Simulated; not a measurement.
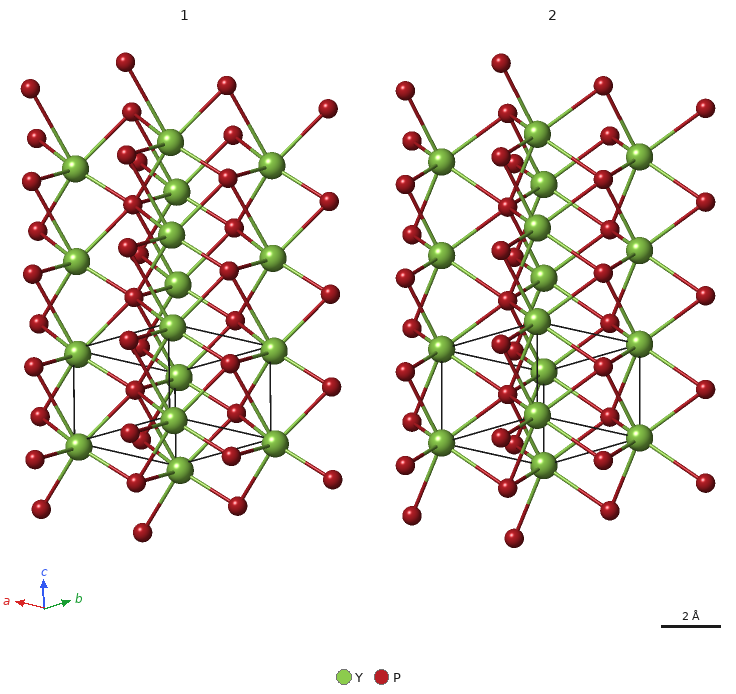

Two geometries of crystalline YP (built on the WC type): one is the relaxed structure, the other was perturbed away from it. A ball-and-stick model of the cell of the calculation, repeated 1 × 1 × 3 with one cell outlined, seen from a free direction.

All numbers below come from DFT PBE, scalar-relativistic, plane waves, PAW. Settings: plane-wave cutoff 420 eV; k-point mesh 10 × 10 × 10; occupations gaussian; smearing width 0.05 eV; no spin polarisation.

### Which is the distorted one, and what does the distortion cost?

Structure 1 is the perturbed one. The cell is strained by +1.3 % along [1 2 −1], −0.2 % roughly along [3 1 1], −1.9 % along [1 −2 −3] (volume −0.9 %) and atoms are displaced by 0.22 Å relative to the cell: P 0.22 Å roughly along [1 0 1], Y 0.22 Å roughly along [−1 0 −1]. No relaxation follows. Energy change: +226 meV per atom. The pressure goes from 0.0 to 6.7 GPa. The principal stresses (compression positive) are 15.5 GPa along [1 −2 2], 5.0 GPa along [0 2 3], −0.4 GPa roughly along [3 2 −1]. The largest forces, 2.6 eV/Å, act on Y and P; on the Y atom it points along [2 −1 2]. The forces point straight back along the displacements (cosine −0.98). Near-neighbour distances before and after: P–Y 2.874 → 2.465 to 3.252 Å. The space group (tolerance 0.01 Å) goes from P-6m2 (No. 187) to P1 (No. 1).

Wall times with 2 atoms in the input: PBE single point, 12 s; PBE cell relaxation, 15 s. They ran on 2 threads of Arm Neoverse V2. Launch command: `dft run input.yaml --threads 2 --pin off --max-ram 2662MiB --backend cpu --events-out ev --progress --plain --runs-dir out`. This isn't a like-for-like benchmark. The hosts were shared, and the program was a development build.
